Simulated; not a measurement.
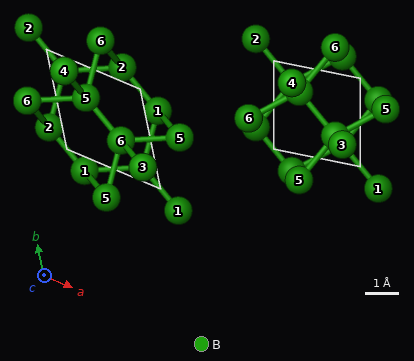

Two geometries of a crystal of B (a generated structure, set up in Cmmm) (coarse preliminary run), drawn at one scale. One is the start of a relaxation, the other its converged end. Style: ball-and-stick. Shown: the cell of the calculation, along the c axis.

Level of theory: DFT PBE, scalar-relativistic, plane waves, PAW. Set-up: plane-wave cutoff 420 eV; k-point mesh 6 × 6 × 4; occupations gaussian; smearing width 0.1 eV; no spin polarisation; cell and atoms relaxed; force threshold 0.04 eV/Å; at most 70 steps.

Question: Which geometry has the lower energy?

Answer: The left one is the relaxed one. Over 14 accepted moves (17 points after the start) the energy falls by 638 meV per atom. The largest force component goes from 0.82 to 0.0089 eV/Å. Pressure: 47.42 GPa at the start and −0.06 GPa at the end. The line search rejected the trial step at point 10 of the run, counted from 0. At 2 points the geometry stayed and the basis and grid were re-selected for the new cell (energy shift of 26.1 meV per atom at most each time). The largest moves relative to the cell, 0.35 Å, are those of B1, B2, B3 and B4. B2 goes along [3 −3 2]. The volume changes by +19.3 %, with a = b 2.680 → 3.092 Å (+15.4 %), c 5.123 → 5.466 Å (+6.7 %), γ 101.4° → 124.6°. Some distances before and after: B1–B4 1.719 → 2.240 Å, B1–B5 1.738 → 1.923 Å, B5–B6 1.733 → 1.785 Å, B5–B6 (another image) 1.724 → 1.678 Å. Bond angles that change, for instance: B6–B5–B6 156.7° → 107.2°, B4–B3–B4 156.7° → 108.5°, B1–B5–B4 156.8° → 114.0°. The space group stays Cmmm (No. 65). The run took 28 s on 1 thread of Arm Neoverse V1, with other jobs on the host, peak memory 0.31 GiB.

Limits of the set-up: the k-point mesh may be coarse for a cell with partly filled bands.
